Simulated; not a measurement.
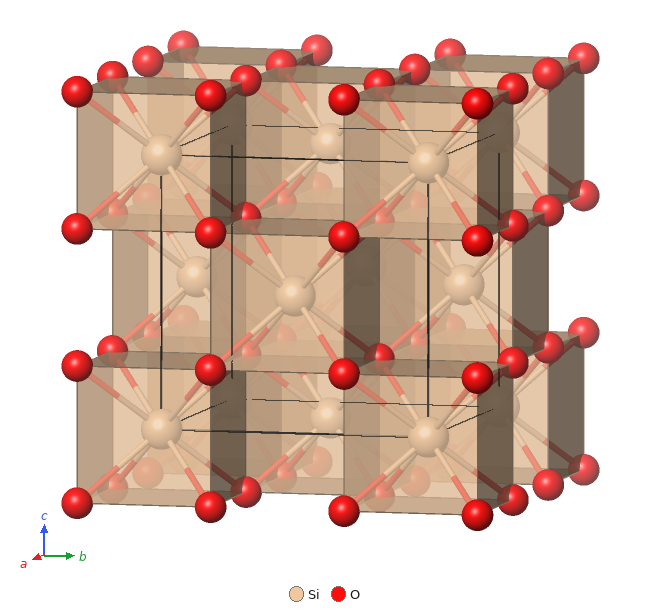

Structure drawing (polyhedral), viewed slightly off an axis. The edges of the conventional unit cell are marked. A few atoms beyond the faces are included.

SiO₂, fluorite (CaF₂ type), space group Fm-3m (No. 225), a = 4.397 Å, b = 4.397 Å, c = 4.397 Å, α = 90.00°, β = 90.00°, γ = 90.00°. The starting point was a structure type filled with these elements by a generator (whether the compound takes this form wasn't checked). The cell was then strained or its atoms displaced on purpose. It was run through an electronic-structure code as a DFT input.

This one geometry was computed with an electronic-structure code (DFT, plane waves, PAW) at three levels of theory: PBE, r2SCAN and HSE06. It was relaxed with r2SCAN and then strained.

> Which level gives the highest pressure at this volume, and what does that say about its equilibrium volume?

Highest: PBE (42.7 GPa), which points to the largest equilibrium volume. Lowest, with the smallest volume: HSE06 (28.2 GPa). Levels within 0.5 GPa of each other can't be told apart.

> How does the band gap change with the level of theory?

PBE: a gap of 2.16 eV, direct; r2SCAN: a gap of 2.82 eV, direct; HSE06: a gap of 3.71 eV, direct.

> Collect the results in a table.

| level | cutoff (eV) | k-mesh of the run's cell | gap (eV) | pressure (GPa) |
| --- | --- | --- | --- | --- |
| PBE | 420 | 10×10×10 | 2.16 | 42.7 |
| r2SCAN | 500 | 10×10×10 | 2.82 | 32.6 |
| HSE06 | 420 | 6×6×6 | 3.71 | 28.2 |

Gaps are taken on the k-mesh, the band path or extra points of each run.

Wall time of the runs with 3 atoms in the input: PBE single point, 0.47 s; r2SCAN single point, 0.87 s; HSE06 single point, 9.1 s. They ran on 4 threads (processor not recorded). This isn't a like-for-like benchmark. The program was a development build.
